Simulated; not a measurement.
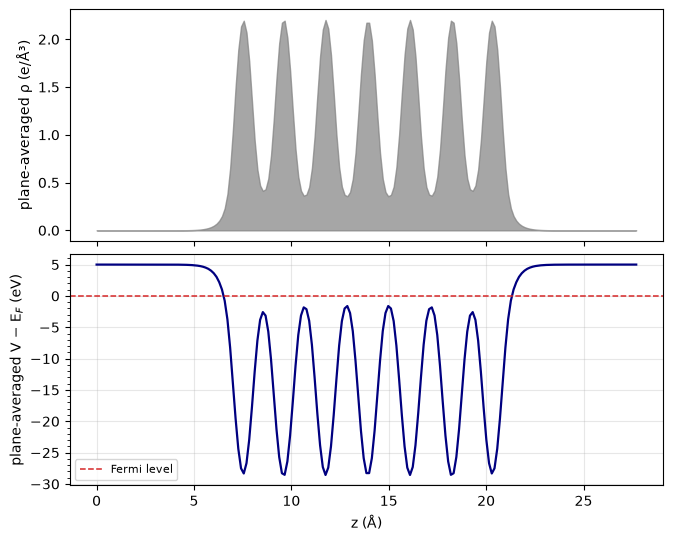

Figure 1: Ru (slab). Plane average of the electrostatic potential (local pseudopotential plus Hartree) felt by an electron and of the valence charge density (pseudo) across the slab.

Computed without spin polarisation.

All numbers below come from an electronic-structure code, DFT PBE, scalar-relativistic, plane waves, PAW.

The density is the valence pseudo-density of a PAW calculation; it isn't the true density close to the nuclei.

> Read off the work function of this surface.

The potential is flat in the vacuum, 5.00 eV above the Fermi level; this is the work function, the same on both faces.

> How thick is the slab, and how wide the vacuum?

The outermost nuclei are 12.8 Å apart, in 7 atomic planes; the rest of the cell's height, 15.1 Å, is vacuum.

Timing: the PBE relaxation behind this (7 atoms in its input) needed 21 s on 12 threads of Arm Neoverse N1, with a peak memory of 1.2 GiB. The host was shared, so the time is rough. The program was a development build.
